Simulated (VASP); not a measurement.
```cif
data_structure
_symmetry_space_group_name_H-M 'P 1'
_symmetry_Int_Tables_number 1
_cell_length_a 6.2316
_cell_length_b 6.2316
_cell_length_c 6.2316
_cell_angle_alpha 90.000
_cell_angle_beta 90.000
_cell_angle_gamma 90.000
_cell_volume 242.00
loop_
_atom_site_label
_atom_site_type_symbol
_atom_site_fract_x
_atom_site_fract_y
_atom_site_fract_z
_atom_site_occupancy
Al1 Al 0.50000 0.50000 0.00000 1
Al2 Al 0.00000 0.50000 0.50000 1
Al3 Al 0.00000 0.00000 0.00000 1
Al4 Al 0.50000 0.00000 0.50000 1
Sb1 Sb 0.25000 0.75000 0.25000 1
Sb2 Sb 0.75000 0.75000 0.75000 1
Sb3 Sb 0.75000 0.25000 0.25000 1
Sb4 Sb 0.25000 0.25000 0.75000 1
```

Space group F-43m; a generated structure, not necessarily the stable one.

Theory: VASP Kohn-Sham DFT of a periodic cell, PBE, VASP PAW PBE potentials, recommended (VASP 6.6.1).

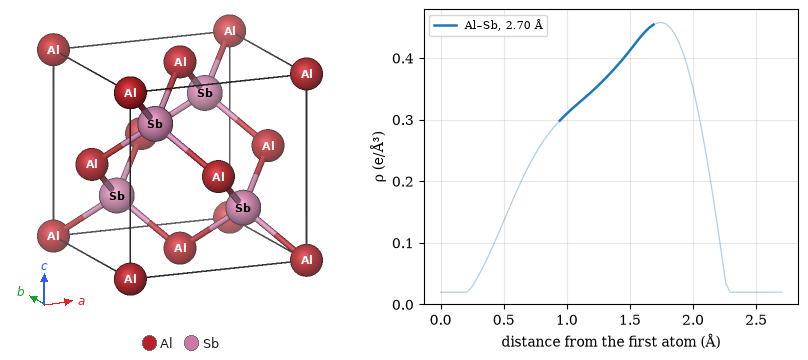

AlSb. Valence electron density along straight lines between neighbouring atoms. Thin, pale parts lie inside the atomic spheres. The structure is drawn too.

The density is the valence pseudo-density of a PAW calculation; it isn't the true density close to the nuclei.

What can be read from the curves?

Al–Sb (2.70 Å): ρ at the midpoint is about 0.38 e/Å³.

The VASP run behind this (2 atoms in its input) took 4.8 s (wall time) on one MPI rank of Intel Xeon Platinum 8488C (Sapphire Rapids). The command was `mpirun -np 1 vasp_std > vasp.out`. The host was shared with other jobs, which can slow a run.
